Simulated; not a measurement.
Molecular dynamics, with input and output: AlAs (part 1 of 2)

- system: AlAs (P6₃/mmc, 16 atoms in the cell)
- method: DFT, PBEsol, plane waves, PAW, no spin polarisation

The structure was built on a prototype by a generator. The geometry comes from this level: r2SCAN. It belongs to a series of runs on one base structure; here: NVT, Nosé–Hoover thermostat at 600 K. Figures and captions count atoms from 1; the log counts them from 0 in places.

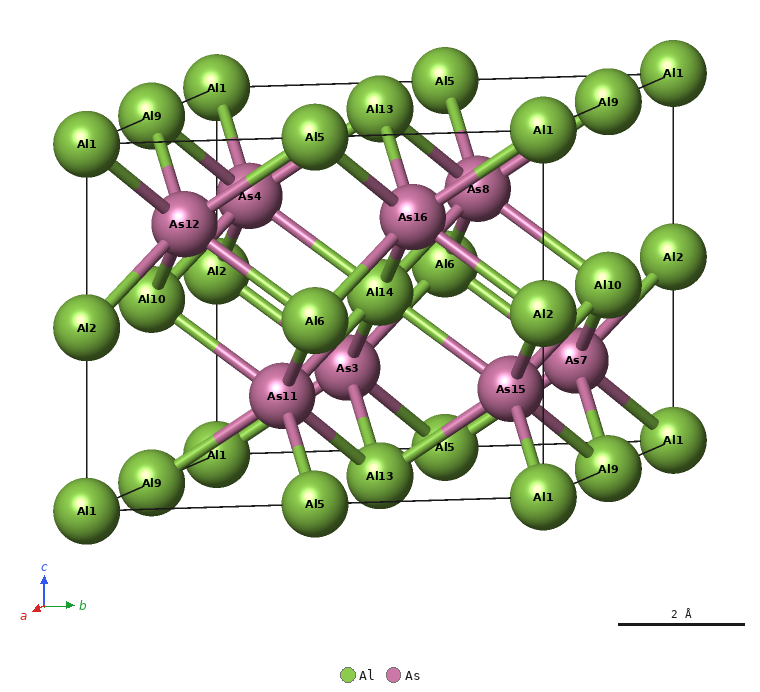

Figure 1. The input geometry (ball-and-stick view of the cell of the calculation, seen slightly off an axis; atoms are numbered from 1 in the order of the input). An atom can appear more than once, as a periodic image. Near neighbours in the periodic cell (some may lie outside the picture): Al has 6 As at 2.62 Å; As has 6 Al at 2.62 Å.

### The input
```yaml
crystal:
  lattice:
    - [7.5159417885, 1.0e-10, 0.0]
    - [-3.7579708943, 6.5089965222, 0.0]
    - [0.0, 0.0, 5.9068880362]
  atoms:
    - { symbol: Al, position: [0.0, 0.0, 0.0] }
    - { symbol: Al, position: [0.0, 0.0, 0.5] }
    - { symbol: As, position: [0.1666666667, 0.3333333333, 0.25] }
    - { symbol: As, position: [0.3333333333, 0.1666666667, 0.75] }
    - { symbol: Al, position: [0.0, 0.5, 0.0] }
    - { symbol: Al, position: [0.0, 0.5, 0.5] }
    - { symbol: As, position: [0.1666666667, 0.8333333333, 0.25] }
    - { symbol: As, position: [0.3333333333, 0.6666666667, 0.75] }
    - { symbol: Al, position: [0.5, 0.0, 0.0] }
    - { symbol: Al, position: [0.5, 0.0, 0.5] }
    - { symbol: As, position: [0.6666666667, 0.3333333333, 0.25] }
    - { symbol: As, position: [0.8333333333, 0.1666666667, 0.75] }
    - { symbol: Al, position: [0.5, 0.5, 0.0] }
    - { symbol: Al, position: [0.5, 0.5, 0.5] }
    - { symbol: As, position: [0.6666666667, 0.8333333333, 0.25] }
    - { symbol: As, position: [0.8333333333, 0.6666666667, 0.75] }
kpoints:
  mp_grid: { grid: [3, 3, 2] }
hamiltonian:
  xc: pbesol
scf:
  occupations: { method: fermi_dirac, width: 0.052 }
md:
  ensemble: nvt_nose_hoover
  temperature: 600
  timestep: 2.0
  n_steps: 20
  initial_velocities: maxwell_boltzmann
  seed: 4632
```

Launched with:
```bash
dft run input.yaml --threads 4 --pin off --max-ram 3686MiB --backend cpu --events-out ev --progress --plain --runs-dir out
```

### What the program printed
```
Warning: md: disabling space-group detection — thermal motion breaks the input geometry's symmetry, so no spatial operation reduces the k-mesh or symmetrises the density; time reversal is kept, so that k and −k are solved as one point where they differ and the mesh holds both, and exact exchange and, on two spinor components, a DFT+U term hold to it where the run has them: on two components no moment then forms, and a state that bears one, which a typed moment (crystal.atoms[].spin; refused beside efield: under a hybrid functional) reaches, can lie lower, under hf by electronvolts; crystal.symmetry.detect: false (a key that needs symmetry detection or time reversal refuses this as the deck is read) with time_reversal: false beside it drops time reversal too
Engine: dft, aarch64-unknown-linux-gnu
Pseudopotentials: kind: paw
Pseudopotential: Al, paw, valence charge 3, recommended cutoff 420 eV (normal), Al.paw
Pseudopotential: As, paw, valence charge 15, recommended cutoff 420 eV (normal), As.paw
Functional definition: PBEsol
  exchange = pbesol_x
  correlation = pbesol_c
Crystal: 16 atoms, lattice volume = 288.972 Å³
Basis set: ecut = 420 eV, 5647 PW (Γ), exchange–correlation on 108×108×80 points (8 copies of the dense FFT grid, shifted against one another)
Bands: 88, of which v1, the nominal top of the filled ones, is band 72 counted from 1 (71 counted from 0)
Symmetry: 1 space group operations
k-points: 10 of 18 (time reversal used)
Non-local potential: Al, projectors of the file, l = 0: 2, l = 1: 2, l = 2: 1
Non-local potential: As, projectors of the file, l = 0: 2, l = 1: 2, l = 2: 3, l = 3: 1
PAW form: soft (Blöchl's): semilocal exchange-correlation on the pseudo side does not see the compensation charge
PAW frozen core: Al, regenerated for the run's functional, and the local potential with it (the file was generated under x = pbe(κ = 0.804, μ = 0.2195149727645171), c = pbe(β = 0.06672455060314922))
PAW frozen core: As, regenerated for the run's functional, and the local potential with it (the file was generated under x = pbe(κ = 0.804, μ = 0.2195149727645171), c = pbe(β = 0.06672455060314922))
PAW one-centre angular grid: Al, 110 points (default); XC on 64 Gauss nodes
PAW one-centre angular grid: As, 590 points (default); XC on 64 Gauss nodes
Initial density: superposition of atomic densities (neutral atoms: chi_scale 0, normalization atom), corrected by the library's trained network
Initial wavefunctions: pseudopotential atomic-orbital guess
Functional: x = pbesol(κ = 0.804, μ = 0.12345679012345678), c = pbesol(β = 0.046)
SCF iter   1: F=—  HF=-42704.812703 eV  |F-HF|=—  |Δ(HF+E_count)|=         —  Δρ=3.40e-3  dr2=3.50e-2  ethr=1.77e-3  ⟨swp⟩=6.9  Hψ=3476  notcnv=0  defer=3
preconditioner: auto → Resta (q_TF=auto, 2.429 Å⁻¹)  ε∞=5.3  [insulator: Δε(μ)=0.137 eV  Ē_g=8.420 eV  σ=0.052 eV  W_gap=0.58  n_scr=70 (ndim 8)  ℏωp=17.5 eV  f_vac=0.000  D(μ)=6.43/eV (n_scr^D=44)  ε∞_Penn≈5.3]
SCF iter   2: F=—  HF=-42704.801766 eV  |F-HF|=—  |Δ(HF+E_count)|=   1.09e-2  Δρ=1.90e-3  dr2=1.04e-2  ethr=2.43e-5  ⟨swp⟩=2.2  Hψ=1713  notcnv=0  defer=26
SCF iter   3: F=—  HF=-42704.800424 eV  |F-HF|=—  |Δ(HF+E_count)|=   1.34e-3  Δρ=4.06e-4  dr2=5.48e-4  ethr=7.20e-6  ⟨swp⟩=2.0  Hψ=1099  notcnv=0  defer=26
SCF iter   4: F=—  HF=-42704.800440 eV  |F-HF|=—  |Δ(HF+E_count)|=   1.60e-5  Δρ=8.57e-5  dr2=2.83e-5  ethr=3.80e-7  ⟨swp⟩=2.3  Hψ=1130  notcnv=0  defer=28
SCF iter   5: F=—  HF=-42704.800419 eV  |F-HF|=—  |Δ(HF+E_count)|=   2.11e-5  Δρ=1.93e-5  dr2=1.69e-6  ethr=1.96e-8  ⟨swp⟩=2.0  Hψ=1531  notcnv=0  defer=28
SCF iter   6: F=—  HF=-42704.800402 eV  |F-HF|=—  |Δ(HF+E_count)|=   1.64e-5  Δρ=8.31e-6  dr2=4.54e-7  ethr=1.17e-9  ⟨swp⟩=2.0  Hψ=1543  notcnv=0  defer=28
SCF iter   7: F=—  HF=-42704.800402 eV  |F-HF|=—  |Δ(HF+E_count)|=   2.89e-7  Δρ=2.85e-6  dr2=2.42e-8  ethr=3.15e-10  ⟨swp⟩=2.0  Hψ=1543  notcnv=0  defer=27
SCF iter   8: F=-42704.800402 eV  HF=-42704.800402 eV  |F-HF|=1.01e-8  |Δ(HF+E_count)|=   4.42e-9  Δρ=7.11e-7  dr2=2.13e-9  ethr=1.11e-11  ⟨swp⟩=4.0  Hψ=3008  notcnv=0
SCF 1 converged in 8 iterations: F = -42704.800402 eV  dr2 = 2.13e-9
  greatest PAW one-centre occupation: 0.999 electrons in one spin orbital (limit 2), on the As atom at site 3 (counted from 0), in its partial waves of l = 2
md step     0: t =     0.00 fs  T =   600.0 K  F+E_penalty+E_count = -42704.80040190 eV  E_kin = 1.163340 eV  conserved = -42703.63706191 eV  (8 SCF iters)
Initial density: handed on by an earlier stage of this run
Initial wavefunctions: those handed on with the density
iter 1 solved again at ethr=1.81e-6 eV; its pass at ethr=3.10e-3 eV (dr2=2.61e-3 eV) is discarded
SCF iter   1: F=—  HF=-42704.796659 eV  |F-HF|=—  |Δ(HF+E_count)|=         —  Δρ=8.35e-4  dr2=2.89e-3  ethr=1.81e-6  ⟨swp⟩=3.2  Hψ=4203  notcnv=0  defer=1
preconditioner: auto → Kerker (q_TF=auto, 2.429 Å⁻¹)  [metal: Δε(μ)=0.097 eV  Ē_g=8.431 eV  σ=0.052 eV  W_gap=0.44  n_scr=70 (ndim 8)  ℏωp=17.5 eV  f_vac=0.000  D(μ)=6.83/eV (n_scr^D=44)]
SCF iter   2: F=—  HF=-42704.796261 eV  |F-HF|=—  |Δ(HF+E_count)|=   3.98e-4  Δρ=5.03e-4  dr2=1.15e-3  ethr=1.81e-6  ⟨swp⟩=1.0  Hψ=880  notcnv=0
SCF iter   3: F=—  HF=-42704.796003 eV  |F-HF|=—  |Δ(HF+E_count)|=   2.58e-4  Δρ=6.22e-5  dr2=1.35e-5  ethr=7.99e-7  ⟨swp⟩=2.0  Hψ=1115  notcnv=0
SCF iter   4: F=—  HF=-42704.795956 eV  |F-HF|=—  |Δ(HF+E_count)|=   4.64e-5  Δρ=3.85e-5  dr2=4.33e-6  ethr=9.37e-9  ⟨swp⟩=2.0  Hψ=1603  notcnv=0
SCF iter   5: F=—  HF=-42704.795956 eV  |F-HF|=—  |Δ(HF+E_count)|=   7.51e-7  Δρ=1.06e-5  dr2=8.53e-7  ethr=3.01e-9  ⟨swp⟩=2.5  Hψ=1401  notcnv=0
SCF iter   6: F=—  HF=-42704.795955 eV  |F-HF|=—  |Δ(HF+E_count)|=   1.49e-7  Δρ=3.12e-6  dr2=8.45e-8  ethr=5.92e-10  ⟨swp⟩=2.0  Hψ=1067  notcnv=0
SCF iter   7: F=-42704.795955 eV  HF=-42704.795955 eV  |F-HF|=7.57e-9  |Δ(HF+E_count)|=   8.70e-9  Δρ=8.69e-7  dr2=6.02e-9  ethr=1.11e-11  ⟨swp⟩=4.1  Hψ=2674  notcnv=0
SCF 2 converged in 7 iterations: F = -42704.795955 eV  dr2 = 6.02e-9
  greatest PAW one-centre occupation: 0.999 electrons in one spin orbital (limit 2), on the As atom at site 10 (counted from 0), in its partial waves of l = 2
md step     1: t =     2.00 fs  T =   597.7 K  F+E_penalty+E_count = -42704.79595542 eV  E_kin = 1.158895 eV  conserved = -42703.63706051 eV  (7 SCF iters)
[... from here on the SCF iterations and repeated set-up lines of each step are left out, up to the last step ...]
SCF 3 converged in 7 iterations: F = -42704.782677 eV  dr2 = 6.42e-9
md step     2: t =     4.00 fs  T =   590.9 K  F+E_penalty+E_count = -42704.78267715 eV  E_kin = 1.145633 eV  conserved = -42703.63704951 eV  (7 SCF iters)
SCF 4 converged in 7 iterations: F = -42704.760796 eV  dr2 = 6.95e-9
md step     3: t =     6.00 fs  T =   579.6 K  F+E_penalty+E_count = -42704.76079645 eV  E_kin = 1.123794 eV  conserved = -42703.63702713 eV  (7 SCF iters)
SCF 5 converged in 7 iterations: F = -42704.730742 eV  dr2 = 7.01e-9
md step     4: t =     8.00 fs  T =   564.1 K  F+E_penalty+E_count = -42704.73074174 eV  E_kin = 1.093825 eV  conserved = -42703.63699167 eV  (7 SCF iters)
SCF 6 converged in 4 iterations: F = -42704.693158 eV  dr2 = 2.25e-9
md step     5: t =    10.00 fs  T =   544.8 K  F+E_penalty+E_count = -42704.69315819 eV  E_kin = 1.056391 eV  conserved = -42703.63694228 eV  (4 SCF iters)
SCF 7 converged in 3 iterations: F = -42704.648915 eV  dr2 = 8.36e-9
md step     6: t =    12.00 fs  T =   522.1 K  F+E_penalty+E_count = -42704.64891481 eV  E_kin = 1.012384 eV  conserved = -42703.63687893 eV  (3 SCF iters)
SCF 8 converged in 3 iterations: F = -42704.599095 eV  dr2 = 6.03e-9
md step     7: t =    14.00 fs  T =   496.6 K  F+E_penalty+E_count = -42704.59909538 eV  E_kin = 0.962909 eV  conserved = -42703.63680307 eV  (3 SCF iters)
SCF 9 converged in 3 iterations: F = -42704.544972 eV  dr2 = 6.34e-9
md step     8: t =    16.00 fs  T =   469.0 K  F+E_penalty+E_count = -42704.54497199 eV  E_kin = 0.909256 eV  conserved = -42703.63671741 eV  (3 SCF iters)
SCF 10 converged in 3 iterations: F = -42704.487963 eV  dr2 = 6.98e-9
md step     9: t =    18.00 fs  T =   439.9 K  F+E_penalty+E_count = -42704.48796287 eV  E_kin = 0.852856 eV  conserved = -42703.63662519 eV  (3 SCF iters)
SCF 11 converged in 7 iterations: F = -42704.429577 eV  dr2 = 2.43e-9
md step    10: t =    20.00 fs  T =   410.1 K  F+E_penalty+E_count = -42704.42957679 eV  E_kin = 0.795226 eV  conserved = -42703.63653018 eV  (7 SCF iters)
SCF 12 converged in 3 iterations: F = -42704.371348 eV  dr2 = 1.33e-8
md step    11: t =    22.00 fs  T =   380.6 K  F+E_penalty+E_count = -42704.37134833 eV  E_kin = 0.737903 eV  conserved = -42703.63643697 eV  (3 SCF iters)
SCF 13 converged in 3 iterations: F = -42704.314768 eV  dr2 = 7.62e-9
md step    12: t =    24.00 fs  T =   351.9 K  F+E_penalty+E_count = -42704.31476821 eV  E_kin = 0.682372 eV  conserved = -42703.63635049 eV  (3 SCF iters)
SCF 14 converged in 3 iterations: F = -42704.261214 eV  dr2 = 7.20e-9
md step    13: t =    26.00 fs  T =   324.9 K  F+E_penalty+E_count = -42704.26121399 eV  E_kin = 0.630005 eV  conserved = -42703.63627487 eV  (3 SCF iters)
SCF 15 converged in 4 iterations: F = -42704.211886 eV  dr2 = 8.81e-10
md step    14: t =    28.00 fs  T =   300.2 K  F+E_penalty+E_count = -42704.21188631 eV  E_kin = 0.581993 eV  conserved = -42703.63621348 eV  (4 SCF iters)
SCF 16 converged in 2 iterations: F = -42704.167756 eV  dr2 = 8.29e-9
md step    15: t =    30.00 fs  T =   278.1 K  F+E_penalty+E_count = -42704.16775556 eV  E_kin = 0.539298 eV  conserved = -42703.63616892 eV  (2 SCF iters)
SCF 17 converged in 3 iterations: F = -42704.129523 eV  dr2 = 4.73e-9
md step    16: t =    32.00 fs  T =   259.2 K  F+E_penalty+E_count = -42704.12952275 eV  E_kin = 0.502616 eV  conserved = -42703.63614270 eV  (3 SCF iters)
SCF 18 converged in 2 iterations: F = -42704.097597 eV  dr2 = 4.38e-9
md step    17: t =    34.00 fs  T =   243.6 K  F+E_penalty+E_count = -42704.09759690 eV  E_kin = 0.472355 eV  conserved = -42703.63613531 eV  (2 SCF iters)
SCF 19 converged in 3 iterations: F = -42704.072090 eV  dr2 = 3.51e-9
md step    18: t =    36.00 fs  T =   231.4 K  F+E_penalty+E_count = -42704.07209044 eV  E_kin = 0.448634 eV  conserved = -42703.63614598 eV  (3 SCF iters)
SCF 20 converged in 2 iterations: F = -42704.052832 eV  dr2 = 1.34e-8
md step    19: t =    38.00 fs  T =   222.4 K  F+E_penalty+E_count = -42704.05283202 eV  E_kin = 0.431293 eV  conserved = -42703.63617267 eV  (2 SCF iters)
iter 1 solved again at ethr=3.03e-7 eV; its pass at ethr=3.10e-3 eV (dr2=4.36e-4 eV) is discarded
SCF iter   1: F=—  HF=-42704.039525 eV  |F-HF|=—  |Δ(HF+E_count)|=         —  Δρ=4.22e-4  dr2=4.52e-4  ethr=3.03e-7  ⟨swp⟩=2.5  Hψ=3824  notcnv=0
preconditioner: auto → Kerker (q_TF=auto, 2.429 Å⁻¹)  [metal: Δε(μ)=0.032 eV  Ē_g=8.383 eV  σ=0.052 eV  W_gap=0.15  n_scr=70 (ndim 8)  ℏωp=17.5 eV  f_vac=0.000  D(μ)=4.22/eV (n_scr^D=20)]
SCF iter   2: F=—  HF=-42704.039468 eV  |F-HF|=—  |Δ(HF+E_count)|=   5.77e-5  Δρ=2.53e-4  dr2=1.78e-4  ethr=3.03e-7  ⟨swp⟩=1.0  Hψ=880  notcnv=0
SCF iter   3: F=—  HF=-42704.039429 eV  |F-HF|=—  |Δ(HF+E_count)|=   3.87e-5  Δρ=2.88e-5  dr2=3.57e-6  ethr=1.24e-7  ⟨swp⟩=2.0  Hψ=1086  notcnv=0
SCF iter   4: F=—  HF=-42704.039396 eV  |F-HF|=—  |Δ(HF+E_count)|=   3.32e-5  Δρ=1.57e-5  dr2=1.25e-6  ethr=2.48e-9  ⟨swp⟩=2.0  Hψ=1601  notcnv=0
SCF iter   5: F=—  HF=-42704.039395 eV  |F-HF|=—  |Δ(HF+E_count)|=   2.83e-7  Δρ=5.75e-6  dr2=2.70e-7  ethr=8.71e-10  ⟨swp⟩=2.2  Hψ=1587  notcnv=0
SCF iter   6: F=—  HF=-42704.039395 eV  |F-HF|=—  |Δ(HF+E_count)|=   4.77e-8  Δρ=1.59e-6  dr2=3.11e-8  ethr=1.87e-10  ⟨swp⟩=2.1  Hψ=1590  notcnv=0
SCF iter   7: F=-42704.039395 eV  HF=-42704.039395 eV  |F-HF|=5.68e-9  |Δ(HF+E_count)|=   6.45e-9  Δρ=6.83e-7  dr2=4.36e-9  ethr=1.11e-11  ⟨swp⟩=4.0  Hψ=2963  notcnv=0
SCF 21 converged in 7 iterations: F = -42704.039395 eV  dr2 = 4.36e-9
md step    20: t =    40.00 fs  T =   216.6 K  F+E_penalty+E_count = -42704.03939530 eV  E_kin = 0.419927 eV  conserved = -42703.63621267 eV  (7 SCF iters)
```

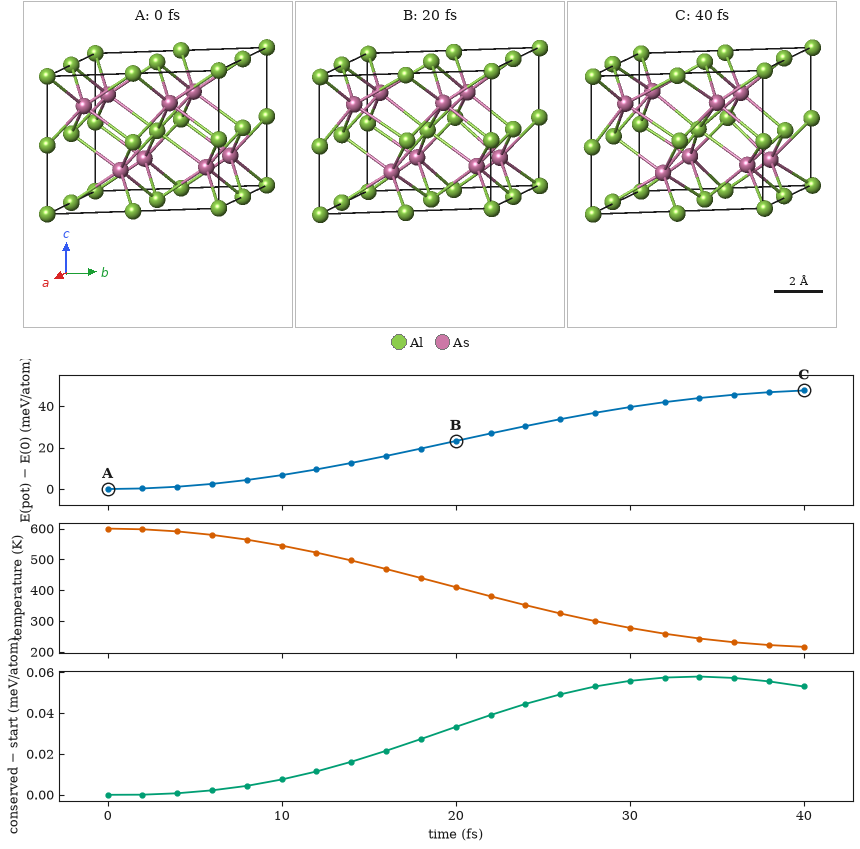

Figure 2. Frames of the molecular dynamics (ball-and-stick, simulation cell, seen slightly off an axis) above the curves, on which the letters mark them. The trajectory kept here has 21 frames over 40 fs. The temperature starts at 600 K, ranges from 217 to 600 K and averages 293 K over the second half. The potential energy ends 47.6 meV/atom above its first value. The conserved quantity stays within 0.058 meV/atom. With the common drift removed, the root-mean-square displacement is 0.16 Å.

```
SCF converged after 7 iterations
Free energy (F): -42704.039395 eV
Harris-Foulkes:  -42704.039395 eV  (|F-HF|=5.68e-9)
Internal energy: -42704.003992 eV  (E = F + TS)
E sigma→0 (E₀):  -42704.021694 eV
Entropy (-TS):   -0.035403 eV (-2.213 meV/atom)
Fermi energy:    9.689218 eV
--- Per-component energies (eV) ---
  E_band       = -1766.358312
  E_kinetic    = 1024.446745
  E_local      = -14980.465539  (includes V_loc(G=0)·N_el)
  E_nonlocal   = -5266.120221
  E_hartree    = 8257.670986
  E_xc         = -952.468451
  E_vxc        = -878.001190  (∫ρ·V_xc dr)
  E_paw        = -17981.861533  (= ΣΔE_a)
  E_vpaw       = 1818.442689  (= ΣTr[D̂ρ^β])
  E_aug_tail   = 0.000042  (compensation charges beyond the density's cutoff)
  E_ewald      = -12813.090562
  E_core_change = 7.884542  (= ΣΔE_core)
  E_smearing   = -0.035403  (= −TS)
  E_closure    = -0.000000  (closes the sum)
  Σ components = -42704.039395   (vs F -42704.039395, Δ=0.00e0)
--- Forces (eV/Å), atoms counted from 1 ---
  atom   1  Al     0.48976524     0.00983778     0.41004959
  atom   2  Al     0.15698059    -0.12494389     0.26996368
  atom   3  As    -0.50339554    -0.10636253    -0.25367721
  atom   4  As     0.23162315    -0.03377104    -0.42373557
  atom   5  Al    -0.00809364    -0.62659324     0.03515220
  atom   6  Al    -0.08055818    -0.62029728    -0.54502433
  atom   7  As    -0.55342709     0.95162248     0.47842440
  atom   8  As     0.64520635    -0.66776684     0.30512648
  atom   9  Al    -0.54429117    -0.14191753     0.02490236
  atom  10  Al     0.43688695     0.61625776     0.26684832
  atom  11  As    -0.40127918     0.30887242     0.75882083
  atom  12  As     0.23296417     0.90268368    -1.04388365
  atom  13  Al     0.45830013    -0.23088290    -0.10243076
  atom  14  Al     0.42625435     0.32559013     0.06954032
  atom  15  As    -0.48239025     0.16879712    -0.01365224
  atom  16  As    -0.50454508    -0.73112626    -0.23642645
  max |Σ_I F_I| component: 2.03e-6 eV/Å
--- MD trajectory: 20 steps, t = 0.0 → 40.0 fs ---
  final state: T = 216.6 K   F+E_penalty+E_count = -42704.03939530 eV   E_kin = 0.419927 eV
  conserved energy: peak-to-peak 9.266e-4 eV (5.791e-5 eV/atom) over 40.0 fs
```

Timing: the PBEsol dynamics run behind this (16 atoms in its input) took 74 s on 4 threads of Arm Neoverse V2, with a peak memory of 1 GiB. The host was shared, so the time is rough. The program was a development build.
